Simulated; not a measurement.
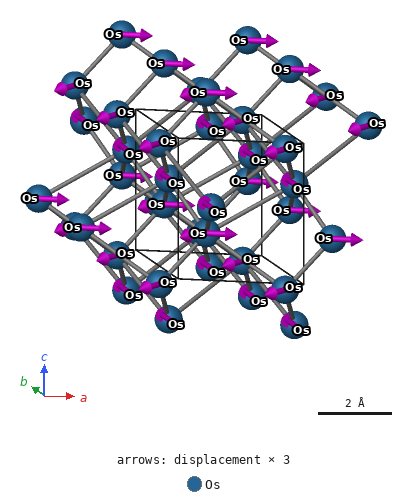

A relaxation of solid Os (built on the trigonal selenium_152 type) (coarse preliminary run). The starting structure is drawn; purple arrows show the displacements (the part carried along by the change of the cell is left out), 3 times their true length.

Style: ball-and-stick. Shown: the cell of the calculation, repeated 1 × 2 × 1 with one cell outlined, slightly off an axis.

Case: trigonal selenium type (P3_121, No. 152).

Computed with DFT r2SCAN, scalar-relativistic, plane waves, PAW. (plane-wave cutoff 500 eV; k-point mesh 6 × 6 × 4; occupations gaussian; smearing width 0.1 eV; no spin polarisation; cell and atoms relaxed; force threshold 0.04 eV/Å; at most 70 steps)

### Describe the change and its energy.

The largest moves relative to the cell, 0.29 Å, are those of Os atoms. The volume changes by −2.2 %, with a = b 3.530 → 2.720 Å (−22.9 %), c 4.005 → 6.595 Å (+64.7 %). Some distances before and after: Os–Os 3.530 → 2.720 Å, Os–Os 1.919 → 2.702 Å, Os–Os 2.778 → 2.702 Å. Among the angles between lasting bonds that change: Os–Os–Os 65.5° → 119.5°, Os–Os–Os 81.2° → 119.5°, Os–Os–Os 95.7° → 60.5°. The space group (tolerance 0.01 Å) goes from P3_121 (No. 152) to R-3m (No. 166). After 19 accepted moves (22 points after the start) the energy has fallen by 5168 meV per atom. Largest force component: 29 eV/Å at the start, 0.00021 eV/Å at the end. Pressure: 185.12 GPa at the start and 0.00 GPa at the end. The line search rejected the trial step at point 12 of the run, counted from 0. At 2 points the geometry stayed and the basis and grid were re-selected for the new cell (energy shift of 366 meV per atom at most each time).

Limits of the set-up: the k-point mesh is coarse for a cell with partly filled bands.

Cost: the r2SCAN cell relaxation behind this (3 atoms in its input) took 2.2 min of wall time on one thread (processor not recorded). The program was a development build.
